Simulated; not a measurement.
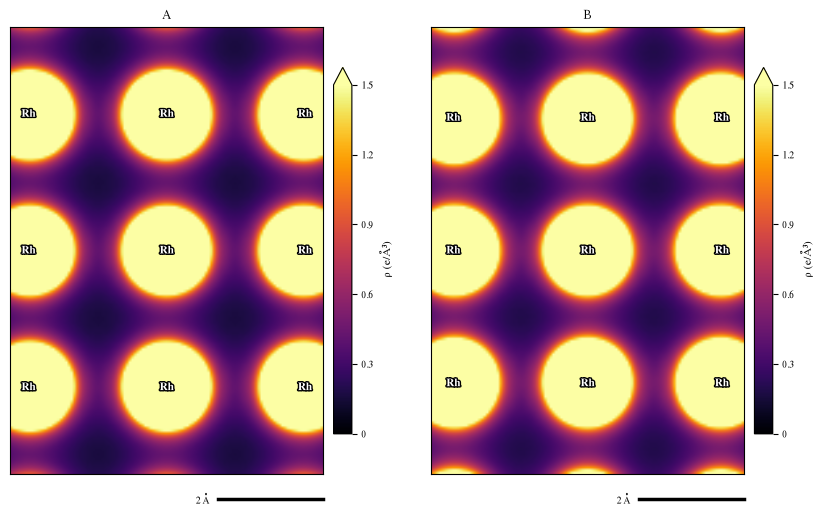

Rh. The valence pseudo-density of two cells that differ in size, on the (11̄0) plane of each (indices in the axes of the calculation cell), at one length scale and on one colour scale; one has 12.3 and the other 13.4 Å³ an atom.

Method: DFT, LDA (PW92), plane waves (420 eV) with PAW, scalar-relativistic.

Which is the denser cell? Describe the effect of the change.

Panel B is the smaller cell, by 8 % in volume. From the larger cell to the smaller, one Rh–Rh contact goes from 2.59 to 2.52 Å, and the density at its midpoint from 0.43 to 0.5 e/Å³; the pressure goes from 13 to 50 GPa.

Of two timed runs behind this (inputs of 2 atoms), the shorter needed 12 s of wall time and the longer 14 s, on 2 threads (processor not recorded). The program was a development build.
